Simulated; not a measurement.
This input was run:

```
crystal:
  lattice:
    - [3.9258415304, 0.0, 0.0]
    - [0.0, 3.9258415304, 0.0]
    - [0.0, 0.0, 3.988437501]
  atoms:
    - { symbol: Sr, position: [0.5, 0.5, 0.5081637248] }
    - { symbol: Ti, position: [0.0, 0.0, 0.0102563992] }
    - { symbol: O, position: [0.5, 0.0, 0.9753342346] }
    - { symbol: O, position: [0.0, 0.5, 0.9753342346] }
    - { symbol: O, position: [0.0, 0.0, 0.4749123568] }
basis:
  ecutwfc: 420
kpoints:
  mp_grid: { grid: [8, 8, 8] }
  band_path:
    path:
      - [[0.0, 0.0, 0.0], [0.0, 0.5, 0.0], [0.5, 0.5, 0.0], [0.0, 0.0, 0.0], [0.0, 0.0, 0.5], [0.0, 0.5, 0.5], [0.5, 0.5, 0.5], [0.0, 0.0, 0.5]]
      - [[0.0, 0.5, 0.0], [0.0, 0.5, 0.5]]
      - [[0.5, 0.5, 0.0], [0.5, 0.5, 0.5]]
    npoints: 14
hamiltonian:
  xc: pbesol
scf:
  occupations: { method: gaussian, width: 0.02 }
  n_extra_bands: 12
output:
  forces: true
  stress: true
  eigenvalues: true
  populations: true
  dos: { projected: true, de: 0.02, nscf_kmesh: { grid: [12, 12, 12] } }
  bader: true
  write_density: true
  write_potential: true
  elf: true
  volumetric_format: npy
```

Launched with:
```bash
dft run input.yaml --threads 1 --pin off --max-ram 2560MiB --backend cpu --events-out ev --progress --plain --runs-dir out
```

What does the calculation give for the electronic structure? The path is Γ–X–M–Γ–Z–R–A–Z|X–R|M–A.

The material is gapped. The gap along this path is 1.83 eV and indirect, from the valence-band top at A to the conduction-band bottom at Γ; the smallest direct gap is 2.40 eV, at Γ. The top valence level at A is a single band, not degenerate (spin aside). The next level lies only 0.14 eV lower. The top valence band spans 1.3 eV and the lowest conduction band 2.5 eV. The direct gaps are 3.22 eV at X, 2.40 eV at Γ and 2.71 eV at Z.

The structure is an invented one, so it need not be a known or stable phase. The cell is at −6 GPa in this functional.

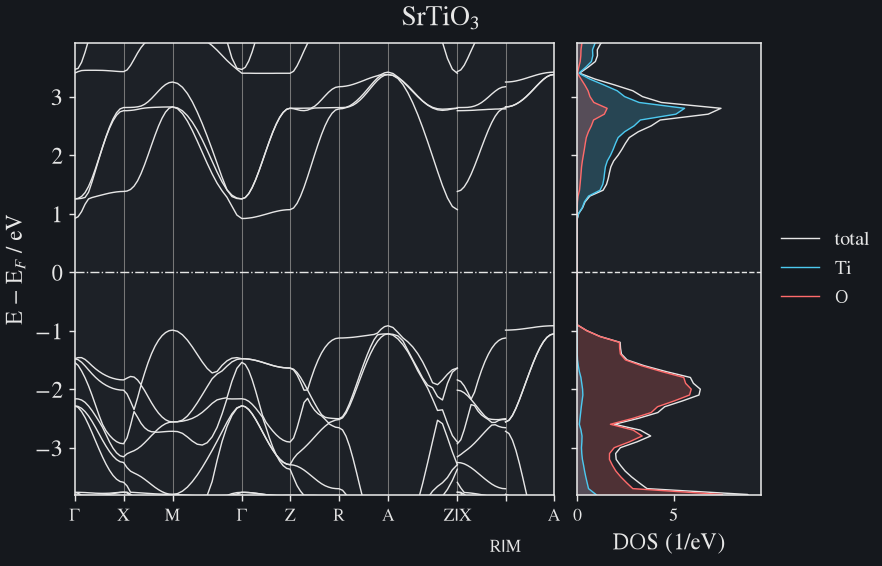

Band structure and density of states. Energies are counted from the Fermi level. The partial curves are projected on Löwdin-orthogonalised atomic shells.

Timing: the PBEsol single point behind this (5 atoms in its input) needed 1.9 min of wall time on one thread of Arm Neoverse V1, with a peak memory of 0.48 GiB. The host was shared, and the program was a development build.
